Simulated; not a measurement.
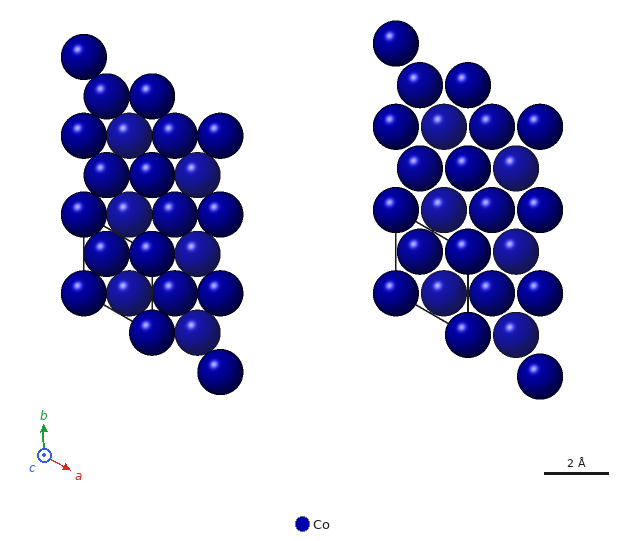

Two geometries of crystalline Co (built on the samarium (9R)_166 type) (coarse preliminary run), drawn at one scale. One is the start of a relaxation, the other its converged end. A spheres-only model of the conventional cell (3 times the calculation's cell), repeated 2 × 3 × 1 with one cell outlined, seen along the c axis. Lengths and directions refer to the drawn axes.

Theory: DFT PBE, scalar-relativistic, plane waves, PAW. Set-up: plane-wave cutoff 420 eV; k-point mesh 9 × 9 × 9; occupations gaussian; smearing width 0.1 eV; collinear spin; cell and atoms relaxed; force threshold 0.04 eV/Å; at most 70 steps.

**Which of the two is the end point?**

The left one is the relaxed one. Case: samarium (9R) type (R-3m, No. 166). The largest moves relative to the cell, 0.007 Å, are those of Co atoms. The volume changes by −14.1 %, with a = b 2.624 → 2.483 Å (−5.4 %), c 19.019 → 18.240 Å (−4.1 %). Among the contacts that change: Co–Co 2.624 → 2.483 Å, Co–Co 2.600 → 2.471 Å. The space group stays R-3m (No. 166). The energy falls by 0.418 eV per cell of the calculation in 4 accepted moves (5 points after the start). The largest force component goes from 0.0063 to 0.0014 eV/Å. The pressure goes from −21.22 to −0.03 GPa. The SCF was repeated once at an unchanged geometry on a basis and grid sized afresh for the cell, which shifted the energy by 4.9 meV per cell of the calculation at most. The run took roughly 100 core-seconds on a shared host.
